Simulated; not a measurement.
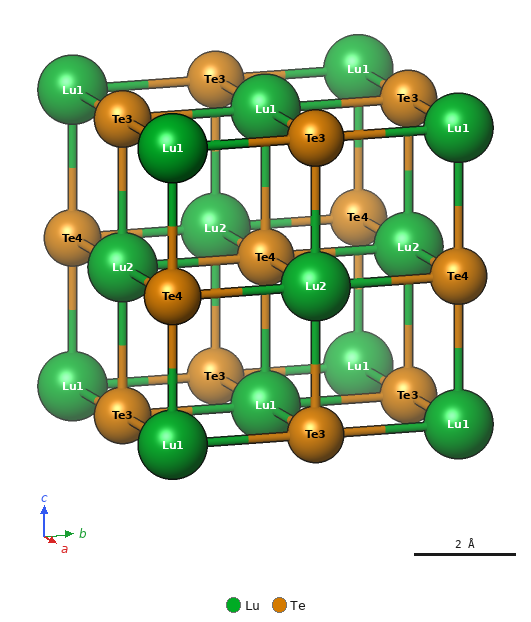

*The input geometry (ball-and-stick view of the cell 2 times as large as that of the calculation, set on its symmetry axes, seen slightly off an axis; atoms are numbered from 1 in the order of the input). An atom can appear more than once, as a periodic image.*

## LuTe: single-point calculation

The run: single-point calculation of LuTe (4 atoms in the cell). Method and program: DFT, PBE, PAW with the program's default frozen-core files, scalar-relativistic, no spin polarisation.

It belongs to a series of runs on one base structure; here: bulk in the slab's orientation, PAW files. Figures and captions count atoms from 1; the log counts them from 0 in places.

Input file:
```yaml
crystal:
  lattice:
    - [3.0241964562, 3.0241964562, 0.0]
    - [-3.0241964562, 3.0241964562, 0.0]
    - [0.0, 0.0, 6.0483929123]
  atoms:
    - { symbol: Lu, position: [0.0, 0.0, 0.0] }
    - { symbol: Lu, position: [0.5, 0.5, 0.5] }
    - { symbol: Te, position: [0.5, 0.5, 0.0] }
    - { symbol: Te, position: [0.0, 0.0, 0.5] }
kpoints:
  mp_grid: { grid: [8, 8, 6] }
scf:
  occupations: { method: fermi_dirac, width: 0.08 }
hamiltonian:
  xc: pbe
  pseudopotentials: { kind: paw }
output:
  forces: true
  stress: true
  eigenvalues: true
```

Hardware: 2 threads of Arm Neoverse V2, 24 GiB of memory available, shared host.

Command:
```bash
dft run input.yaml --threads 2 --pin off --max-ram 4096MiB --backend cpu --events-out ev --progress --plain --runs-dir out
```

What the program printed:
```
Engine: dft, aarch64-unknown-linux-gnu
Pseudopotentials: kind: paw
Pseudopotential: Lu, paw, valence charge 25, recommended cutoff 420 eV (normal), Lu.paw
Pseudopotential: Te, paw, valence charge 16, recommended cutoff 420 eV (normal), Te.paw
Functional definition: PBE
  parameter kappa = 0.804
  parameter beta = 0.06672455060314922
  exchange = pbe_x(kappa = kappa, mu = beta*pi^2/3)
  correlation = pbe_c(beta = beta)
Crystal: 4 atoms, lattice volume = 110.634 Å³
Basis set: ecut = 420 eV, 2173 PW (Γ), exchange–correlation on 60×60×90 points (8 copies of the dense FFT grid, shifted against one another)
Bands: 50, of which v1, the nominal top of the filled ones, is band 41 counted from 1 (40 counted from 0)
Symmetry: 32 space group operations
Space group: Fm-3m (ITA 225), of the structure as read, at distance tolerance 4.8e-5 Å
k-points: 60 of 384
Non-local potential: Lu, projectors of the file, l = 0: 3, l = 1: 2, l = 2: 2, l = 3: 3
Non-local potential: Te, projectors of the file, l = 0: 2, l = 1: 2, l = 2: 2, l = 3: 2
PAW form: soft (Blöchl's): semilocal exchange-correlation on the pseudo side does not see the compensation charge
PAW one-centre angular grid: Lu, 590 points (default); XC on 64 Gauss nodes
PAW one-centre angular grid: Te, 590 points (default); XC on 64 Gauss nodes
Initial density: superposition of atomic densities (neutral atoms: chi_scale 0, normalization atom), corrected by the library's trained network
Initial wavefunctions: pseudopotential atomic-orbital guess
Functional: x = pbe(κ = 0.804, μ = 0.2195149727645171), c = pbe(β = 0.06672455060314922)
SCF iter   1: F=—  HF=-43428.966104 eV  |F-HF|=—  |Δ(HF+E_count)|=         —  Δρ=1.76e-3  dr2=6.95e-3  ethr=1.77e-3  ⟨swp⟩=7.1  Hψ=12453  notcnv=0  defer=5
preconditioner: auto → Kerker (q_TF=auto, 2.595 Å⁻¹)  [metal: Δε(μ)=0.018 eV  Ē_g=8.184 eV  σ=0.080 eV  W_gap=0.06  n_scr=36 (ndim 8)  ℏωp=23.9 eV  f_vac=0.000  D(μ)=2.55/eV (n_scr^D=14)]
SCF iter   2: F=—  HF=-43428.959255 eV  |F-HF|=—  |Δ(HF+E_count)|=   6.85e-3  Δρ=1.07e-3  dr2=2.18e-3  ethr=8.47e-6  ⟨swp⟩=3.1  Hψ=8027  notcnv=0  defer=1
SCF iter   3: F=—  HF=-43428.958235 eV  |F-HF|=—  |Δ(HF+E_count)|=   1.02e-3  Δρ=8.13e-4  dr2=1.69e-3  ethr=2.66e-6  ⟨swp⟩=2.1  Hψ=5059  notcnv=0  defer=1
SCF iter   4: F=—  HF=-43428.957817 eV  |F-HF|=—  |Δ(HF+E_count)|=   4.18e-4  Δρ=3.99e-4  dr2=3.55e-4  ethr=2.07e-6  ⟨swp⟩=2.0  Hψ=3560  notcnv=0  defer=1
SCF iter   5: F=—  HF=-43428.957697 eV  |F-HF|=—  |Δ(HF+E_count)|=   1.20e-4  Δρ=1.31e-4  dr2=1.69e-5  ethr=4.33e-7  ⟨swp⟩=2.0  Hψ=5039  notcnv=0  defer=1
SCF iter   6: F=—  HF=-43428.957653 eV  |F-HF|=—  |Δ(HF+E_count)|=   4.36e-5  Δρ=9.25e-5  dr2=1.14e-5  ethr=2.07e-8  ⟨swp⟩=3.3  Hψ=6704  notcnv=0  defer=1
SCF iter   7: F=—  HF=-43428.957651 eV  |F-HF|=—  |Δ(HF+E_count)|=   1.78e-6  Δρ=1.98e-5  dr2=3.68e-7  ethr=1.39e-8  ⟨swp⟩=2.1  Hψ=4553  notcnv=0  defer=1
SCF iter   8: F=-43428.957651 eV  HF=-43428.957651 eV  |F-HF|=3.95e-8  |Δ(HF+E_count)|=   1.07e-7  Δρ=4.42e-6  dr2=2.84e-8  ethr=1.22e-10  ⟨swp⟩=9.3  Hψ=18336  notcnv=0
SCF 1 converged in 8 iterations: F = -43428.957651 eV  dr2 = 2.84e-8
  greatest PAW one-centre occupation: 0.998 electrons in one spin orbital (limit 2), on the Te atom at site 3 (counted from 0), in its partial waves of l = 2
```

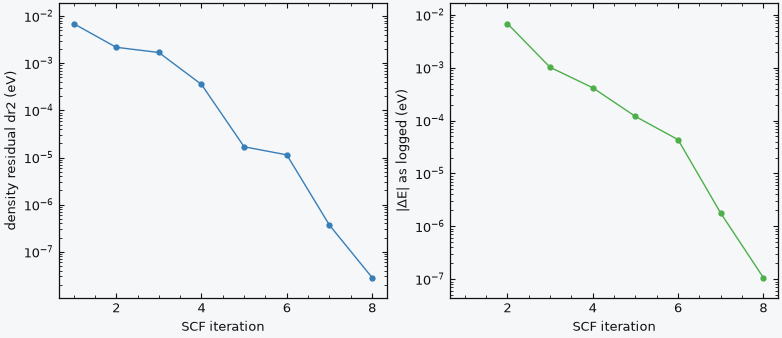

*Convergence of the self-consistent field: density residual dr2 and size of the energy change against the SCF iteration.*

The residual falls at every step.

```
SCF converged after 8 iterations
Free energy (F): -43428.957651 eV
Harris-Foulkes:  -43428.957651 eV  (|F-HF|=3.95e-8)
Internal energy: -43428.905098 eV  (E = F + TS)
E sigma→0 (E₀):  -43428.931374 eV
Entropy (-TS):   -0.052554 eV (-13.138 meV/atom)
Fermi energy:    14.383723 eV
--- Per-component energies (eV) ---
  E_band       = -440.150538
  E_kinetic    = 1201.776367
  E_local      = -16029.681476  (includes V_loc(G=0)·N_el)
  E_nonlocal   = 532.877299
  E_hartree    = 7319.449575
  E_xc         = -687.295771
  E_vxc        = -728.346439  (∫ρ·V_xc dr)
  E_paw        = -24074.102507  (= ΣΔE_a)
  E_vpaw       = -55.692432  (= ΣTr[D̂ρ^β])
  E_aug_tail   = -0.000333  (compensation charges beyond the density's cutoff)
  E_ewald      = -11691.928253
  E_smearing   = -0.052554  (= −TS)
  E_closure    = -0.000000  (closes the sum)
  Σ components = -43428.957651   (vs F -43428.957651, Δ=0.00e0)
--- Forces (eV/Å), atoms counted from 1 ---
  atom   1  Lu     0.00000000    -0.00000000     0.00000000
  atom   2  Lu     0.00000000    -0.00000000    -0.00000000
  atom   3  Te     0.00000000    -0.00000000     0.00000000
  atom   4  Te     0.00000000    -0.00000000     0.00000000
  max |Σ_I F_I| component: 2.04e-28 eV/Å
--- Stress (GPa, compression-positive) ---
       -0.057477       0.000000       0.000000
        0.000000      -0.057477       0.000000
        0.000000       0.000000       0.209657
  P = ⅓ Tr σ = 0.0316 GPa (0.316 kbar)
--- Band table (eV; the first three rows and the last of 60) ---
  k-point 0: bands = ["-43.2445", "-43.2428", "-23.7323", "-23.7319", "-23.7314", "-23.7303", "-23.7051", "-23.7051", "-23.7051", "-23.7044", "-23.7027", "-23.7027", "-13.9852", "-13.9510", "-13.9510", "-13.9284", "-13.9276", "-13.9276", "0.6862", "1.7328", "7.9362", "7.9363", "7.9363", "7.9527", "7.9527", "7.9899", "7.9941", "7.9957", "7.9981", "7.9981", "8.0136", "8.0136", "8.0136", "8.0155", "8.7760", "10.8025", "10.8025", "12.1251", "12.1268", "12.1268", "12.4323", "14.1845", "14.1845", "14.1857", "14.3965", "14.8548", "14.8557", "15.1376", "15.8546", "17.2780"]
  k-point 1: bands = ["-43.2444", "-43.2430", "-23.7326", "-23.7322", "-23.7313", "-23.7304", "-23.7050", "-23.7049", "-23.7049", "-23.7044", "-23.7028", "-23.7028", "-13.9809", "-13.9494", "-13.9494", "-13.9317", "-13.9291", "-13.9291", "0.7723", "1.6906", "7.9364", "7.9384", "7.9384", "7.9532", "7.9532", "7.9928", "7.9954", "7.9969", "7.9986", "7.9986", "8.0122", "8.0124", "8.0124", "8.0140", "8.6977", "10.8313", "10.8313", "11.2472", "11.8859", "11.8859", "12.5163", "14.0087", "14.5972", "14.5972", "14.7735", "14.9117", "15.0627", "15.7731", "16.2103", "17.2610"]
  k-point 2: bands = ["-43.2440", "-43.2432", "-23.7331", "-23.7329", "-23.7311", "-23.7306", "-23.7049", "-23.7046", "-23.7045", "-23.7045", "-23.7033", "-23.7033", "-13.9695", "-13.9450", "-13.9450", "-13.9411", "-13.9333", "-13.9333", "1.0021", "1.5466", "7.9395", "7.9438", "7.9438", "7.9530", "7.9530", "7.9814", "7.9989", "8.0002", "8.0006", "8.0006", "8.0086", "8.0092", "8.0092", "8.0101", "8.7071", "10.0098", "10.9330", "10.9330", "11.4732", "11.4732", "12.7609", "13.5962", "15.0709", "15.2814", "15.4228", "15.4808", "15.4808", "15.5643", "17.0560", "17.0560"]
  k-point 59: bands = ["-43.2428", "-43.2428", "-23.7326", "-23.7326", "-23.7308", "-23.7308", "-23.7043", "-23.7043", "-23.7043", "-23.7043", "-23.7020", "-23.7020", "-13.9675", "-13.9675", "-13.9675", "-13.9675", "-13.9497", "-13.9497", "1.8945", "1.8945", "7.9619", "7.9619", "7.9750", "7.9750", "7.9750", "7.9750", "7.9960", "7.9960", "7.9960", "7.9960", "8.0044", "8.0044", "8.0155", "8.0155", "9.3584", "9.3584", "9.3584", "9.3584", "9.3978", "9.3978", "15.1703", "15.1703", "15.3009", "15.3009", "15.3009", "15.3009", "17.2853", "17.2853", "17.3266", "17.3266"]
```

Key numbers:

- outcome: converged
- space group (tolerance 0.01 Å): Fm-3m (225)
- electrons treated: 82
- free energy: −43428.9577 eV
- Fermi energy: 14.384 eV
- pressure: 0.03 GPa
- largest force (length of the vector): under 0.001 eV/Å
- wall time: 9.8 s (CPU time 19 s)
- peak memory: 0.54 GiB
